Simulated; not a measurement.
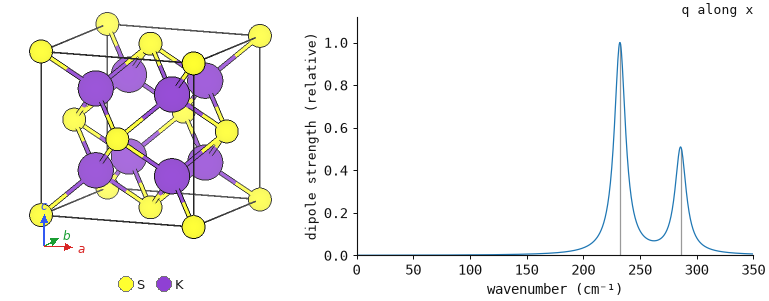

**Figure.** Polar optical modes, transverse and longitudinal, approaching the zone centre along x for K₂S, space group Fm-3m (No. 225) (cell built by us, not taken from a database). Lines are broadened by Lorentzians of 12 cm⁻¹ full width; the spectrum is scaled to its strongest line. The conventional cell is drawn beside the plot.

The transverse (TO, twofold) lines lie at 232.3 and the longitudinal (LO) ones at 285.8 cm⁻¹, the same along x, y and z by the cubic symmetry.

Calculation: optical phonons of an insulator on the approach to the zone centre along x, y and z with the field of polar modes, imaginary frequencies are negative; plane waves with PAW datasets. Level: LDA, no spin polarisation.

```json
{"setting": "wave cutoff", "value": "420 eV"}
{"setting": "k mesh", "value": "8×8×8"}
{"setting": "occupations", "value": "fixed"}
{"setting": "pressure", "value": "4.4 GPa"}
```

Structure:
```xyz
3
Lattice="0.0000 3.4350 3.4350 3.4350 0.0000 3.4350 3.4350 3.4350 0.0000" Properties=species:S:1:pos:R:3 pbc="T T T"
S     0.0000    0.0000    0.0000
K     1.7175    1.7175    1.7175
K     5.1525    5.1525    5.1525
```

Run time: the LDA phonon run behind this took 1.9 min on one thread (processor not recorded). The command was `dft run input.yaml --threads 1 --pin off --max-ram 1228MiB --backend cpu --events-out ev --progress --plain --runs-dir out`. The program was a development build.
